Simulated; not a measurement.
Si₁₆H: several calculations on one system

### Relaxation

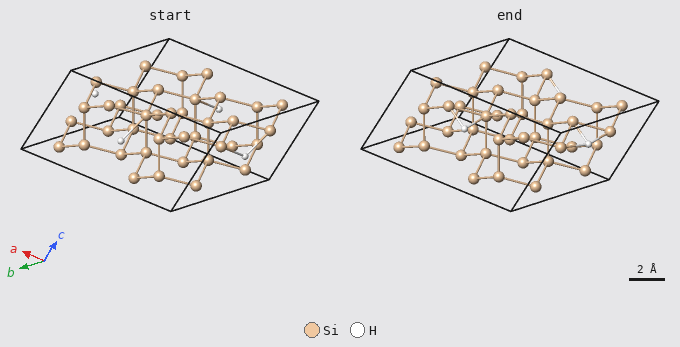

The structure of a defect cell of composition Si16H before (left) and after (right) a relaxation, at one scale.

Style: ball-and-stick. Shown: the conventional cell (2 times the calculation's cell) (origin shifted), from a free direction. Lengths and directions refer to the drawn axes.

It is an interstitial H in diamond Si. The run prepares the start of a later molecular dynamics calculation, from a guessed geometry.

Level of theory: DFT PBEsol, scalar-relativistic, plane waves, PAW. (plane-wave cutoff 420 eV; k-point mesh 2 × 2 × 2; occupations fermi dirac; smearing width 0.05 eV; collinear spin; atoms relaxed in a fixed cell; force threshold 0.08 eV/Å; at most 25 steps)

Summarise the run.

Answer. The H atom moves most: 0.91 Å roughly along +c. By element the largest moves are H 0.91 Å, Si 0.08 Å. The cell stays as it was. Some distances before and after: H–Si 2.184 → 1.725 Å, H–Si 2.233 → 1.960 Å, Si–Si 2.351 → 2.380 Å, Si–Si 2.351 → 2.341 Å. Over 7 accepted moves (9 points after the start) the energy falls by 0.211 eV per cell of the calculation. Largest force component left free by the constraints: 0.16 eV/Å at the start, 0.052 eV/Å at the end. The line search rejected the trial step at point 8 of the run, counted from 0. 1 step only repeated the SCF at the same geometry. The forces were under the threshold at step 1 (counted from 0), but the run went on from there. The program noted that the starting moments weren't kept. The run took 3.7 min on 1 thread of Arm Neoverse V1, with other jobs on the host, peak memory 0.69 GiB.

Limits of the set-up: the k-point mesh may be coarse for a cell with partly filled bands; the periodic images lie only 7.7 Å apart, so the values are limited by the cell's size.

### Dynamics

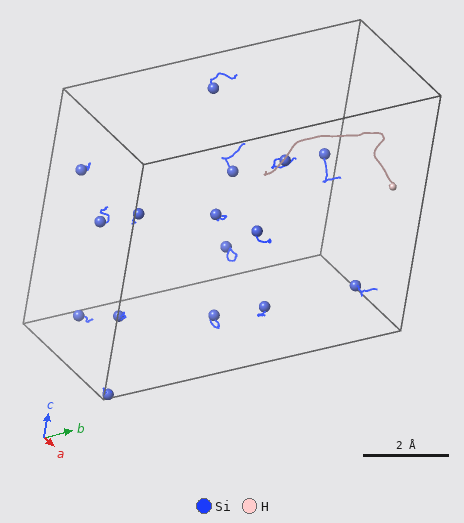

Molecular dynamics of Si with an interstitial H (17 atoms in the cell), 90 fs long. It starts from the last geometry of an earlier run, with fresh velocities. Lines trace each atom's path, in the colour of its element; spheres stand at the starting positions. Seen slightly off an axis in the reduced simulation cell.

Method: DFT PBEsol, scalar-relativistic, plane waves, PAW. Settings: plane-wave cutoff 420 eV; k-point mesh 2 × 2 × 2; Fermi-Dirac smearing 0.05 eV; spin collinear; Langevin thermostat (NVT); set temperature 2100 K; time step 0.75 fs; friction 0.05 per fs.

> What do the traces tell about the motion?

In the second half of the run the atoms are, in the root-mean-square, this far from where they began (common drift taken out): H 2.41 Å, Si 0.40 Å. The run lasts only 90 fs, too short to tell vibration from diffusion. Bond changes: 4 H–Si bonds form between 35 fs and 76 fs; 2 H–Si bonds break between 55 fs and 63 fs. Over the second half the temperature averages 1683 K (spread ±231 K). The potential energy still changes at the end, so equilibrium isn't shown. The potential energy in the second half lies on average 76.0 meV per atom above the first frame.

Limits of the set-up: the k-point mesh may be coarse for a cell with partly filled bands; the periodic images lie only 7.7 Å apart, so the values are limited by the cell's size.

### Energy conservation

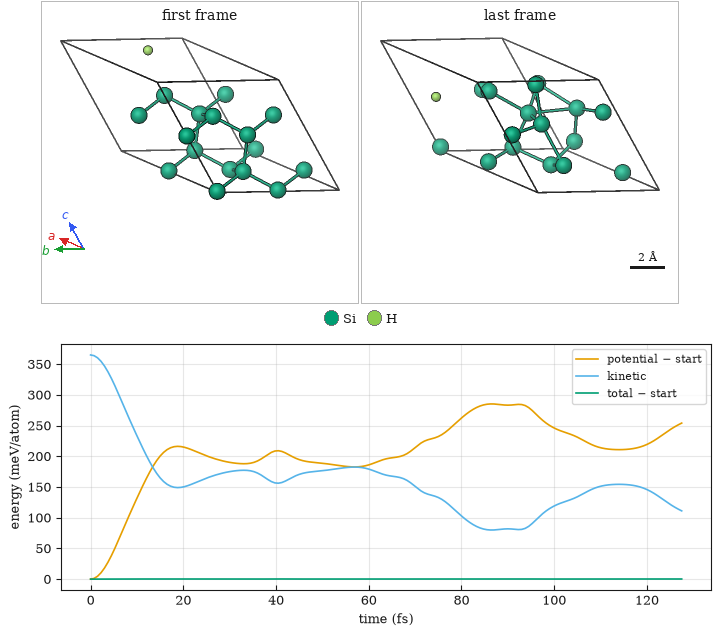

First-principles dynamics of Si with an interstitial H (17 atoms in the cell), 128 fs long. The picture is a ball-and-stick view of the reduced simulation cell, seen from a free direction. Bonds to atoms that aren't drawn are left out. Lengths and directions refer to the drawn axes.

All numbers below come from an electronic-structure code, DFT PBEsol, scalar-relativistic, plane waves, PAW. Set-up: plane-wave cutoff 420 eV; k-point mesh 2 × 2 × 2; Fermi-Dirac smearing 0.05 eV; spin collinear; constant energy (NVE); velocities drawn for 3000 K; time step 0.75 fs.

Check the integration.

The total energy stays between −0.00018 and 0.25 meV per atom of its start. A straight-line fit has a slope that amounts to +0.021 meV per atom over 128 fs (under 0.1 % of the mean kinetic energy), and the ripple about it is under 0.1 % of the kinetic energy's fluctuation. With a drift under 2 % and a ripple under 7 %, the integration is accurate. The mean temperature in the second half is 1026 K (standard deviation 229 K). The first frame carries almost no forces, so kinetic energy first flows into potential energy: the temperature drops from 3000 to 1225 K within 18.8 fs, and without a thermostat its mean stays below the start. The potential energy in the second half lies on average 240 meV per atom above the first frame.

Limits of the set-up: the k-point mesh may be coarse for a cell with partly filled bands; the periodic images lie only 7.7 Å apart, so the values are limited by the cell's size.

The run took 17 min on 1 thread of Arm Neoverse V1 (shared host), peak memory 0.64 GiB.
